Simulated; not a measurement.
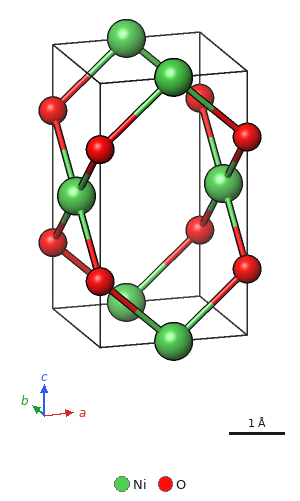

Normal modes of a crystal of NiO (a generated structure), at the zone centre. A ball-and-stick model of the cell of the calculation, seen slightly off an axis.

Computed with an electronic-structure code, DFT PBE, scalar-relativistic, plane waves, PAW. Set-up: plane-wave cutoff 420 eV; k-point mesh 16 × 16 × 10; occupations fermi dirac; smearing width 0.15 eV; no spin polarisation.

The frequencies depend somewhat on the k-mesh and the smearing.

**Which optical modes does it have, at what frequencies, and is it stable there?**

The calculation's cell holds 4 atoms, so there are 9 optical modes, in 6 levels. The optical modes span 2E_u + B₂u + E_g + A₂u + B₁g. No level is unstable.

```tsv
level	symmetry	frequency (cm⁻¹)	activity
1	E_u	208	infrared-active
2	B₂u	346	silent
3	E_g	414	Raman-active
4	E_u	600	infrared-active
5	A₂u	605	infrared-active
6	B₁g	633	Raman-active
```

In this calculation the crystal has no gap, so free carriers would screen its infrared response.

The modes drawn as arrows (one member of each degenerate set):

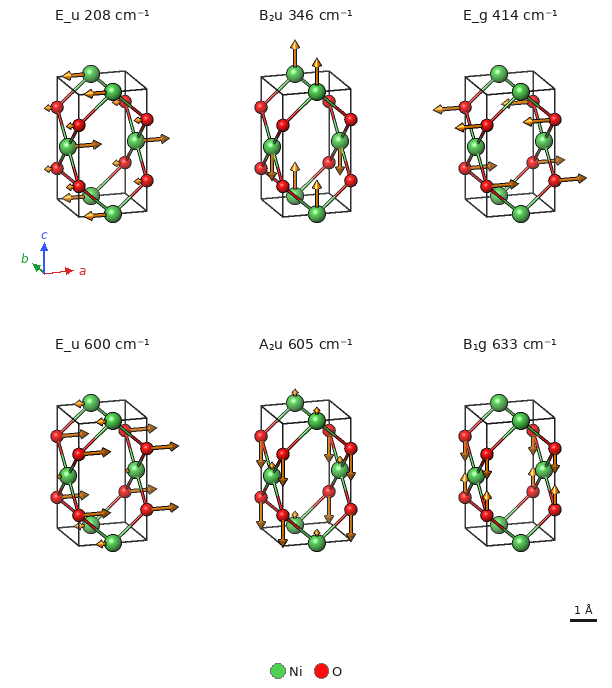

Run time: the PBE phonon run behind this took 8.4 min on one thread of Intel Xeon at 2.7 GHz, with a peak memory of 1.9 GiB. The command was `dft run input.yaml --threads 1 --pin off --max-ram 2560MiB --backend cpu --events-out ev --progress --plain --runs-dir out`. The host was shared with other jobs. The program was a development build.
